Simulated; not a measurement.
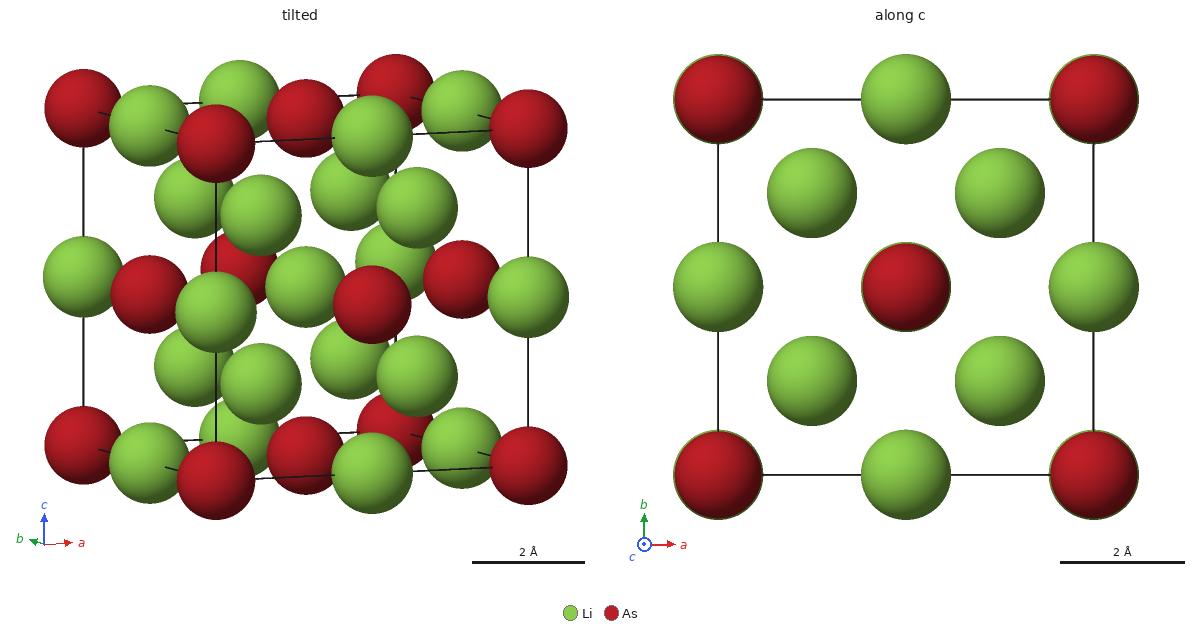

The crystal in a spheres-only representation, seen slightly off an axis and along the c axis. The lines enclose the conventional unit cell; boundary atoms appear with their images.

Li3As, space group Fm-3m (No. 225), a = 6.11 Å, b = 6.11 Å, c = 6.11 Å, α = 90.00°, β = 90.00°, γ = 90.00°.

The numbers come from an electronic-structure code, G0W0 on PBE, plane waves, PAW, using an energy cutoff of 420 eV, k-points about 0.45 Å⁻¹ apart, no spin polarisation.

### How large a gap does the method give, if there is one?

A semiconductor with a GW gap of 1.99 eV on the k-mesh; by the Kohn–Sham levels that the GW step starts from, with a gap of 1.17 eV, indirect; the smallest direct gap is 2.39 eV.

It goes back to a structure type filled with these elements by a generator (whether the compound takes this form wasn't checked). Earlier steps of the study may have refined or changed the cell and positions. A calculation with the program used it as input.

Cost: the run behind this (4 atoms in its input) needed 1.9 min of wall time on 2 threads of Arm Neoverse V2, with a peak memory of 0.65 GiB. The host was shared, so the time is rough. The program was a development build.
